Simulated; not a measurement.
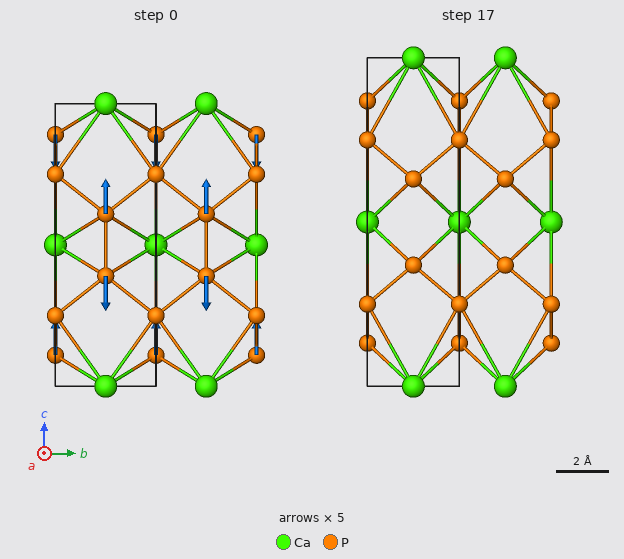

The structure of a crystal of CaP$_{3}$ (a generated structure, set up in P4_2/mmc) before (left) and after (right) a relaxation, at one scale. The blue arrows give the displacements (the part carried along by the change of the cell is left out), 5 times their true length.

Style: ball-and-stick. Shown: the cell of the calculation, repeated 1 × 2 × 1 with one cell outlined, along the a axis.

These are results of DFT PBE, scalar-relativistic, plane waves, PAW, not measurements.

Input file:
```yaml
crystal:
  lattice:
    - [3.8719912575, 0.0, 0.0]
    - [0.0, 3.8719912575, 0.0]
    - [0.0, 0.0, 10.8846782025]
  atoms:
    - { symbol: Ca, position: [0.0, 0.5, 0.0] }
    - { symbol: Ca, position: [0.5, 0.0, 0.5] }
    - { symbol: P, position: [0.0, 0.5, 0.390267541] }
    - { symbol: P, position: [0.5, 0.0, 0.109732459] }
    - { symbol: P, position: [0.0, 0.5, 0.609732459] }
    - { symbol: P, position: [0.5, 0.0, 0.890267541] }
    - { symbol: P, position: [0.0, 0.0, 0.75] }
    - { symbol: P, position: [0.0, 0.0, 0.25] }
basis:
  ecutwfc: 420
kpoints:
  mp_grid: { grid: [10, 10, 4] }
hamiltonian:
  xc: pbe
scf:
  occupations: { method: gaussian, width: 0.1 }
output:
  forces: true
  stress: true
  eigenvalues: true
  write_density: true
  write_potential: true
  elf: true
  volumetric_format: npy
relax:
  adjacent_minimum: "off"
  f_tol: 0.01
  max_steps: 80
  cell: { stress_tol: 0.05 }
```

Command:
```bash
dft run input.yaml --threads 1 --pin off --max-ram 2560MiB --backend cpu --events-out ev --progress --plain --runs-dir out
```

Describe what moved and what it gained.

The largest moves relative to the cell, 0.27 Å, are those of P3, P4, P5 and P6. P6 goes along −c. Ca stays in place. The volume changes by −2.9 %, with a = b 3.872 → 3.540 Å (−8.6 %), c 10.885 → 12.646 Å (+16.2 %). Near-neighbour distances that change, for instance: P3–P5 2.389 → 3.320 Å, Ca1–P7 3.340 → 3.623 Å, P3–P8 2.466 → 2.321 Å, Ca1–P4 2.987 → 3.003 Å. Among the angles between lasting bonds that change: Ca1–P4–Ca1 132.9° → 112.9°, Ca1–P4–P8 74.9° → 84.7°, Ca1–P4–Ca1 80.8° → 72.2°. The space group stays P4_2/mmc (No. 131). The energy falls by 0.539 eV per cell of the calculation in 14 accepted moves (17 points after the start). Largest force component: 0.13 eV/Å at the start, 0.00013 eV/Å at the end. Pressure: 0.25 GPa at the start and 0.02 GPa at the end. The line search rejected the trial step at point 10 of the run, counted from 0. At 2 points the geometry stayed and the basis and grid were re-selected for the new cell (energy shift of 15.4 meV per cell of the calculation at most each time). The run took 5.8 min on 1 thread of Arm Neoverse V2, with other jobs on the host, peak memory 0.56 GiB.
